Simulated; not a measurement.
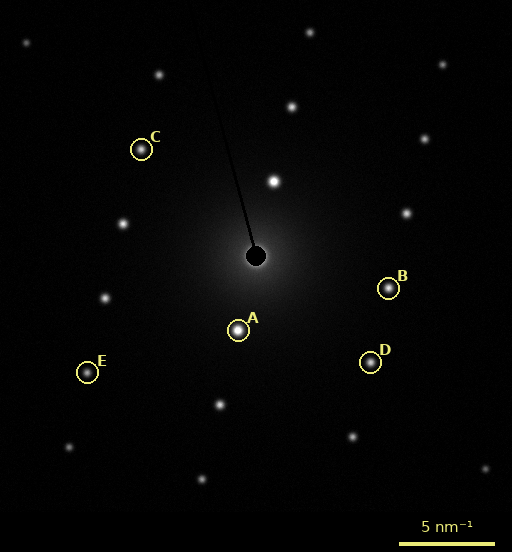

Simulated selected-area electron diffraction pattern (100 kV, kinematic approximation, thin crystal, B = 0.5 Å² for all atoms). The zone axis points towards the electron source and the pattern is seen from the source side.

W, space group P6_3/mmc (No. 194), a = 2.78 Å, c = 4.95 Å (hexagonal axes). Structure: the geometry relaxed with DFT PBE, scalar-relativistic, plane waves, PAW; the starting structure was generated, so it need not be a known form of this composition.

```
W
1.0
     2.77646    0.00000    0.00000
    -1.38823    2.40449    0.00000
     0.00000    0.00000    4.95127
W
2
Direct
  0.33333 0.66667 0.75000
  0.66667 0.33333 0.25000
```

Spot A is indexed 0 0 -2 and spot B -1 2 0.

Question: Give hkl for C, D, E.

Answer: C = −A − B = 1 -2 2 (d = 1.211 Å). D = A + B = -1 2 -2 (d = 1.211 Å). E = 2A − B = 1 -2 -4 (d = 0.924 Å).

Question: Give [uvw].

Answer: The cross product of A and B is parallel to [210]; every spot obeys hu + kv + lw = 0.

Question: What are the spacings of A and B and the angle between them?

Answer: d(A) = 2.476 Å, d(B) = 1.388 Å, and the angle is 90.0°.

Time and hardware: the PBE cell relaxation behind this (2 atoms in its input) took 29 s of wall time on 2 threads (processor not recorded). The program was a development build.
